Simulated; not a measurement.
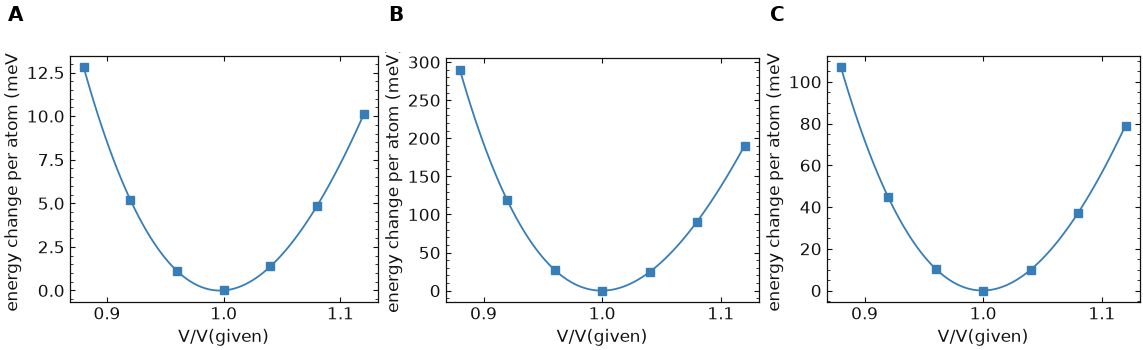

Each panel shows the energy change per atom against V/V(given) for one of these solids: Li, Pm-3m (No. 221), 21.3 Å³/atom; Re, P6/mmm (No. 191), 15.4 Å³/atom; Zr, Fm-3m (No. 225), 23.8 Å³/atom.

How it was computed, with an electronic-structure code: plane-wave DFT, scalar-relativistic PAW made under PBE with cores redone for the functional, no dispersion; the given relaxed cell is scaled uniformly, energy at zero smearing counts from the unscaled cell, pressure at the given Fermi-Dirac smearing is positive in compression. Level: RPBE, no spin polarisation.

> Match the panels to the solids.

A is Li (energy change per atom from 0.00 meV to 12.82 meV, V0 21.26 Å³/atom, B0 11.8 GPa); B is Re (energy change per atom from 0 meV to 290 meV, V0 15.36 Å³/atom, B0 336 GPa); C is Zr (energy change per atom from 0 meV to 107 meV, V0 23.8 Å³/atom, B0 85.4 GPa).

Run times: 21 timed runs behind this (RPBE equation of state) took 0.3 to 3.5 s of wall time each (median 0.83 s), on 2 threads of various Arm Neoverse and Intel Xeon processors. The hosts were shared, so the times are rough. The program was a development build.
